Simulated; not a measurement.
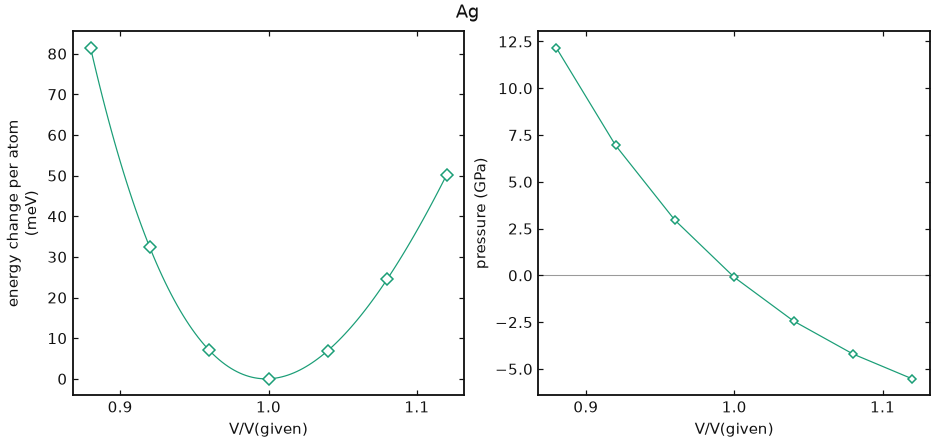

Caption: Energy change per atom and pressure against V/V(given) for Ag, space group Pm-3m (No. 221).

V(given) is 20.85 Å³/atom.

A third-order Birch–Murnaghan fit gives V0 = 20.81 Å³/atom, B0 = 67.3 GPa and B′ = 5.7. The energy change per atom is 81.48 meV at V/V(given) 0.88 and 50.14 meV at 1.12; the lowest computed point is at V/V(given) 1.00 (0.00 meV), in a single well. The pressure falls from 12.17 GPa at V/V(given) 0.88 to −5.53 GPa at 1.12, and changes sign near 1.00.

Calculation: plane-wave DFT, scalar-relativistic PAW made under PBE with cores redone for the functional, no dispersion; the given relaxed cell is scaled uniformly, energy at zero smearing counts from the unscaled cell, pressure at the given Fermi-Dirac smearing is positive in compression. Level: PBE, no spin polarisation.

- wave cutoff: 420 eV
- smearing width: 0.1 eV
- k mesh: 13×13×13

The given structure:
```
Ag
1.0
     2.75217    0.00000    0.00000
     0.00000    2.75217    0.00000
     0.00000    0.00000    2.75217
Ag
1
Cartesian
  0.0000 0.0000 0.0000
```

Input of one of the runs behind the figure:
```
crystal:
  lattice:
    - [2.7149752846, 0.0, 0.0]
    - [0.0, 2.7149752846, 0.0]
    - [0.0, 0.0, 2.7149752846]
  atoms:
    - { symbol: Ag, position: [0.0, 0.0, 0.0] }
hamiltonian:
  xc: pbe
  pseudopotentials:
    kind: paw
    paw:
      Ag: "pseudopotentials/Ag.paw"
basis:
  ecutwfc: 420
  fft_grid_basis: typed
kpoints:
  mp_grid: { grid: [13, 13, 13], shift: [0, 0, 0] }
magnetization:
  spin_polarized: false
scf:
  occupations: { method: fermi_dirac, width: 0.1 }
  lower_state_search: "off"
output:
  stress: true
  write_density: true
  write_potential: true
  elf: true
  volumetric_format: npy
```

Launched with:
```bash
dft run input.yaml --threads 1 --pin off --max-ram 3584MiB --backend cpu --events-out ev --progress --plain --runs-dir out
```

Time and hardware: 7 timed runs behind this (PBE equation of state) took 1.5 to 3.7 s of wall time each (median 2.3 s), on one thread of Intel Xeon Platinum 8259CL (Skylake/Cascade Lake). The hosts were shared, and the program was a development build.
